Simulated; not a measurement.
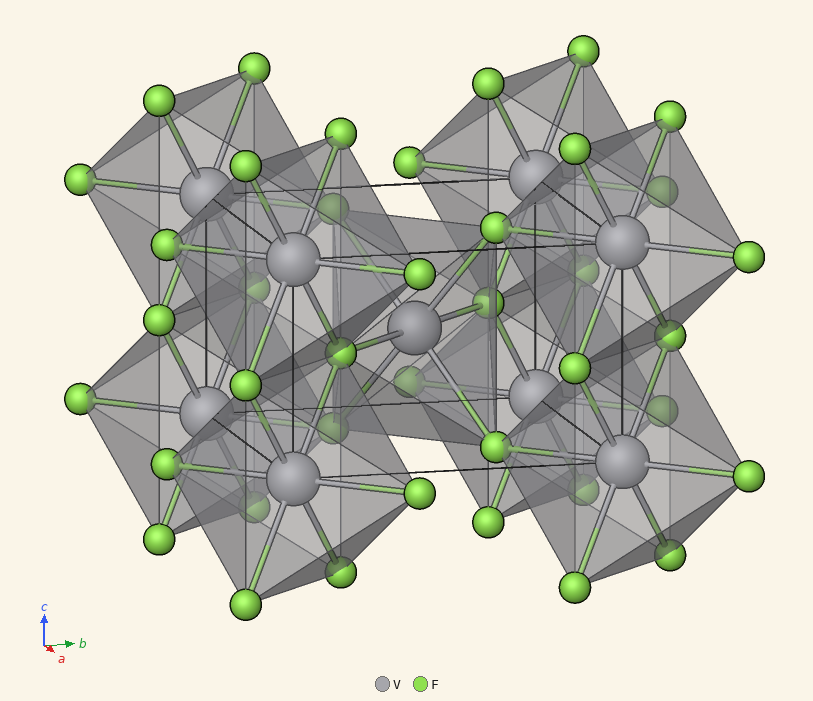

We look at a polyhedral model of the crystal slightly off an axis. The frame is the conventional unit cell; atoms at its boundary are shown with their periodic copies. Some atoms of the next cells are drawn as well. Cell: a = 4.95 Å, b = 4.95 Å, c = 3.25 Å, α = 90.00°, β = 90.00°, γ = 90.00°.

The picture shows a generated cell, made by putting these elements into a known structure type (the compound may or may not exist in this form); the geometry isn't optimised. An electronic-structure calculation with the program was run on it.

Q: What structure is drawn here?

A: The formula is VF$_{2}$. The atoms follow space group P4_2/mnm (No. 136); the Bravais lattice is primitive tetragonal. The arrangement is known as rutile. Atoms per cell: 6 (2 V, 4 F). The polyhedra are VF6 octahedra; they share corners and edges. V is coordinated by six F in a distorted octahedral arrangement at about 2.1 Å. F bonds to three V at about 2.1 Å. Not all metal-metal contacts are counted.

Theory: DFT, PAW plane waves, r2SCAN. Numerical settings: plane waves up to 500 eV, a 5×5×7 k-point grid, Fermi-Dirac smearing of 0.012 eV, collinear spins.

Q: Which atoms carry magnetic moments in this run, and how do they order?

A: The state reached is ferromagnetic. Sizes: V 2.3 μB; net moment 6.0 μB in the run's cell of 6 atoms.

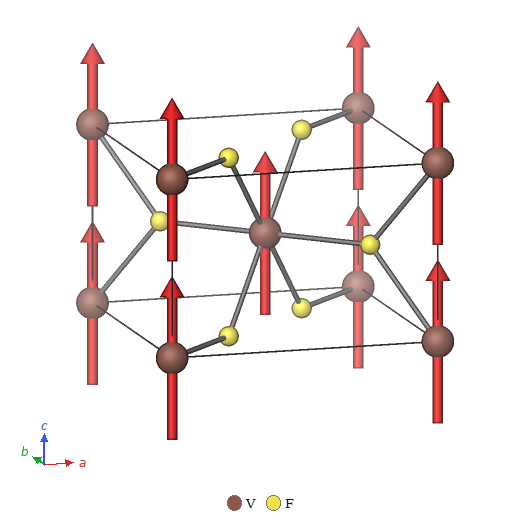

Site moments above 0.25 μB as arrows, small induced ones on non-metal atoms left out (red along the largest or up, blue against, purple across). The run's cell of 6 atoms is drawn.

Q: What does the calculation say: metal or gapped?

A: A semiconductor at this level, with a gap of 1.44 eV on the k-mesh.

Q: What does a Bader analysis give?

A: V +1.62 e; F -0.81 e.

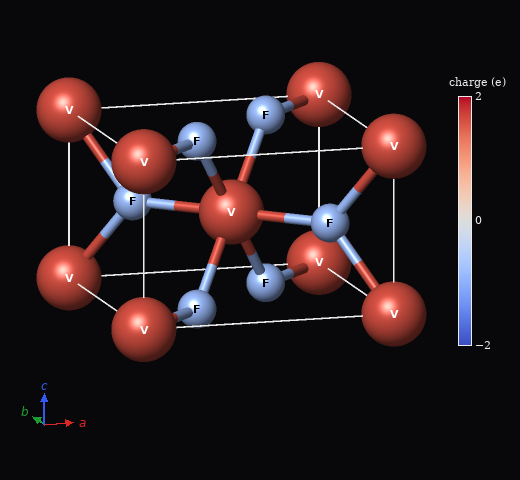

The atoms coloured by those charges. The run's cell of 6 atoms is drawn.

Q: Does this geometry sit at a stationary point of the energy?

A: No. The largest force is 0.10 eV/Å, on F. The pressure is -6.3 GPa, so the cell would contract.

Cost: the run behind this (6 atoms in its input) took 49 s (wall time) on one thread (processor not recorded). The program was a development build.
